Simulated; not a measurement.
## Electronic structure of CaTiO₃ in real space

Input file:

```
crystal:
  lattice:
    - [3.8520182937, 0.0, 0.0]
    - [0.0, 3.8520182937, 0.0]
    - [0.0, 0.0, 3.9290586596]
  atoms:
    - { symbol: Ca, position: [0.0, 0.0, 0.0] }
    - { symbol: Ti, position: [0.5, 0.5, 0.5] }
    - { symbol: O, position: [0.5, 0.5, 0.0] }
    - { symbol: O, position: [0.5, 0.0, 0.5] }
    - { symbol: O, position: [0.0, 0.5, 0.5] }
kpoints:
  mp_grid: { grid: [6, 6, 6] }
  band_path:
    path: [[0.0, 0.0, 0.0], [0.0, 0.5, 0.0], [0.5, 0.5, 0.0], [0.5, 0.5, 0.5]]
    npoints: 1
hamiltonian:
  xc: pbe
scf:
  occupations: { method: fermi_dirac, width: 0.02 }
  n_extra_bands: 5
output:
  forces: true
  stress: true
  eigenvalues: true
  write_density: true
  write_potential: true
  elf: true
  volumetric_format: npy
```

Run with:

```sh
dft run input.yaml --threads 2 --pin off --max-ram 29491MiB --backend cpu --events-out ev --progress --plain --runs-dir out
```

Below, planes, directions and counts refer to the conventional cell (a = 3.85 Å, b = 3.85 Å, c = 3.93 Å, α = 90.00°, β = 90.00°, γ = 90.00°).

Space group P4/mmm; started from the cubic perovskite prototype, which need not be the ambient phase; changed on purpose from its base cell (uniaxial z strain +2.0%); computed without spin polarisation.

Level of theory: DFT, PBE, plane waves, PAW.

Core electrons are frozen (PAW), and the valence fields are smoothed inside the atomic spheres.

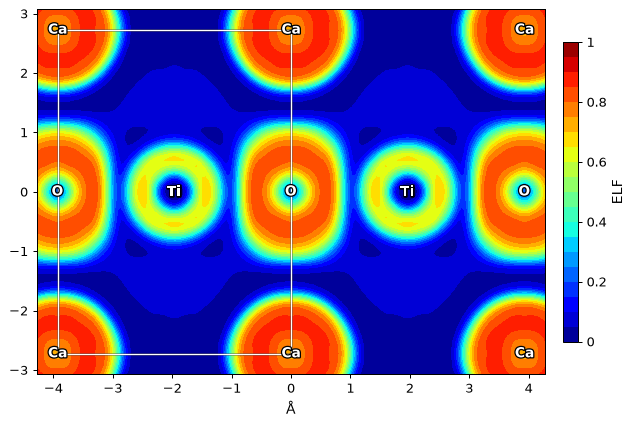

Figure 1. ELF on the (11̄0) plane of the conventional cell.

**Read the bonding off the picture.**

- The plane passes through Ca, Ti and O nuclei.
- Ca–O (2.72 Å): the ELF is about 0.05 at the midpoint: an ionic contact with no shared pair.
- The features right at Ca and Ti lie inside the PAW spheres, where the map follows smoothed inner orbitals and isn't to be read closely.

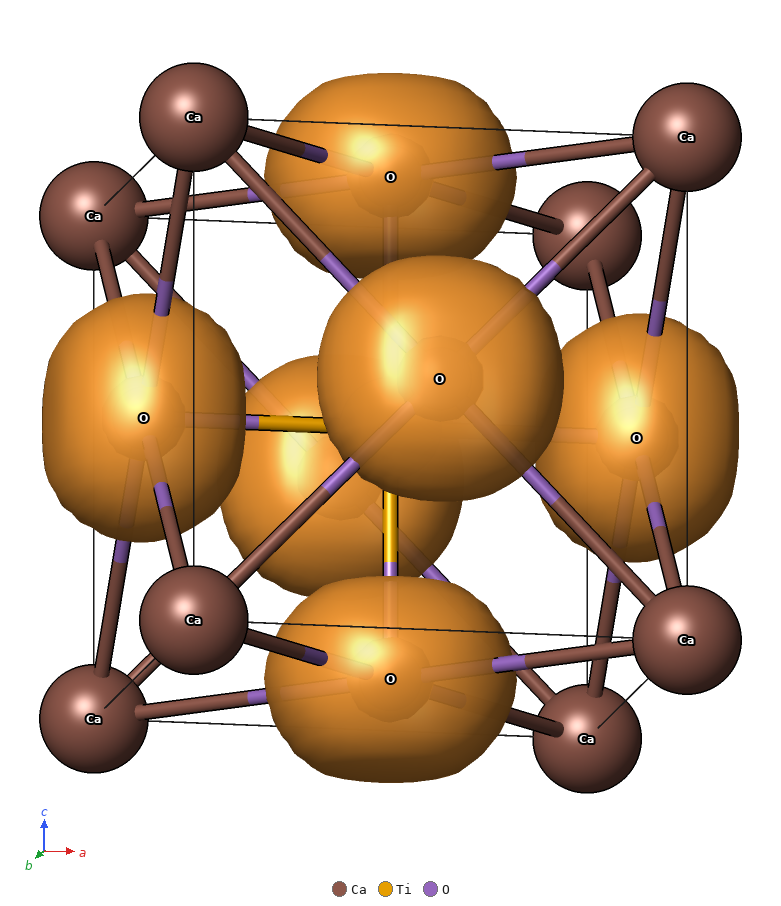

Figure 2. Isosurface of the ELF at 0.65 (orange), seen at an oblique angle. Core shells and regions of very low density are left out. Sticks mark near contacts.

**Describe the localisation domains.**

The surface consists of three regions wrapped around O (the valence shell of each), counted in one cell of 5 atoms. Any copies at cell faces, edges or corners count once. Along the contacts the grid gives the following. Ti–O (1.93 Å): the ELF peaks at about 0.85 in the valence shell of O, 0.6 Å from its nucleus, and is about 0.20 at the midpoint: no localised pair shows between them.

**Does the calculation make it a metal, or give it a gap?**

It is gapped, with a Kohn–Sham gap of 1.9 eV at the computed k-points, an upper bound to the gap of this method.

The PBE single point behind this (5 atoms in its input) took 1.6 s of wall time on 2 threads of AMD EPYC 7R13 (Zen 3), with a peak memory of 0.39 GiB. The host was shared with other jobs. The program was a development build.
